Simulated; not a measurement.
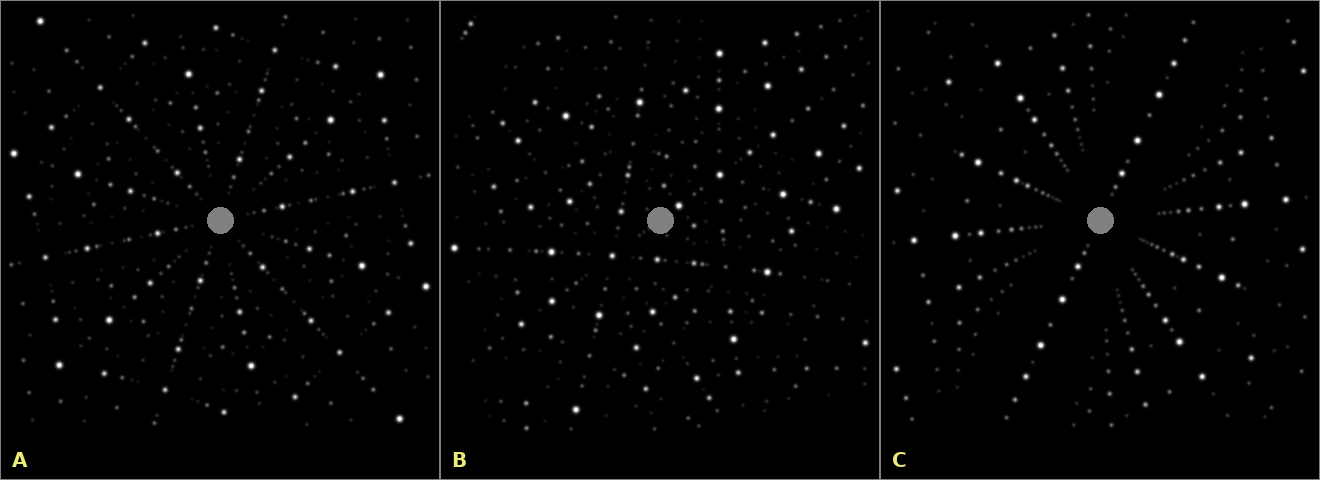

Simulated back-reflection Laue patterns (white X-rays, 0.45 to 2.2 Å, flat plate covering ±45° about the beam, kinematic intensities, seen from the source). Crystal: Tl, space group P6/mmm (No. 191), a = 5.77 Å, c = 3.55 Å (hexagonal axes). Structure: the input geometry of an electronic-structure calculation (not necessarily at equilibrium); the starting structure was generated, so it need not be a known form of this composition.

Question: The directions [001], [101], [210] point towards the source, in some order. Which is which?

Answer: A: [001], symmetry 6mm (a sixfold axis with mirror lines). B: [101], symmetry m (one mirror line). C: [210], symmetry 2mm (a twofold axis with two mirror lines). The Laue class is 6/mmm.

Cost: the calculation behind this (3 atoms in its input) took 4.3 s of wall time on 2 threads of Intel Xeon Platinum 8259CL (Skylake/Cascade Lake). The host was shared with other jobs. The program was a development build.
